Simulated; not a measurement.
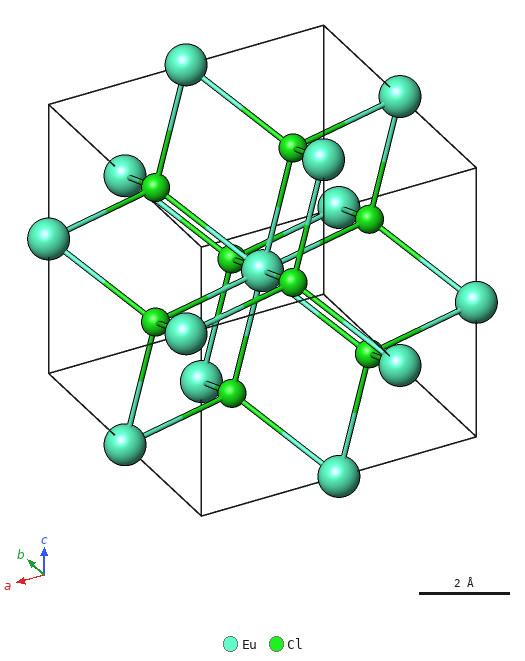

Lattice vibrations of solid EuCl$_{2}$ (a generated structure), space group Fm-3m (No. 225), at the zone centre. Style: ball-and-stick. Shown: the conventional cell (4 times the calculation's cell), from a free direction. Lengths and directions refer to the drawn axes.

These are results of DFT PBE, scalar-relativistic, plane waves, PAW, not measurements. Set-up: plane-wave cutoff 420 eV; k-point mesh 8 × 8 × 8; occupations gaussian; smearing width 0.02 eV; collinear spin.

Frequencies are those without the non-analytic (LO–TO) term.

**List the optical modes.**

The calculation's cell holds 3 atoms, so there are 6 optical modes, in 2 levels. The optical modes span T₁u + T₂g. No level is unstable.

| level | symmetry | frequency (cm⁻¹) | activity |
| --- | --- | --- | --- |
| 1 | T₁u | 109 | infrared-active |
| 2 | T₂g | 175 | Raman-active |

The modes drawn as arrows (one member of each degenerate set):

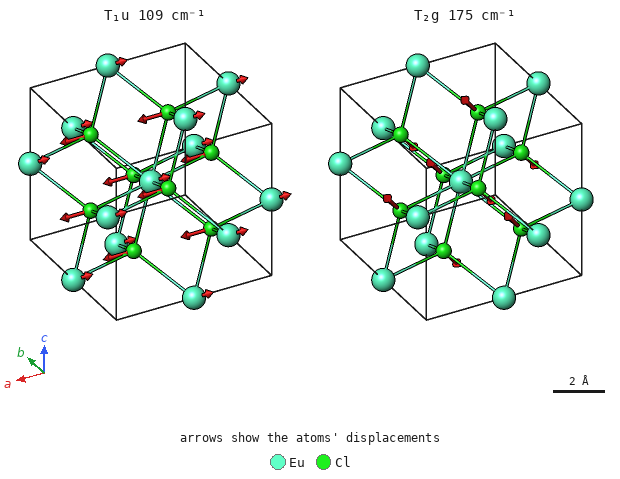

Limits of the set-up: 4f states are treated without a Hubbard U.

The PBE phonon run behind this took 11 min on one thread of Arm Neoverse V1, with a peak memory of 1.5 GiB. Launch command: `dft run input.yaml --threads 1 --pin off --max-ram 2048MiB --backend cpu --events-out ev --progress --plain --runs-dir out`. The host was shared, and the program was a development build.
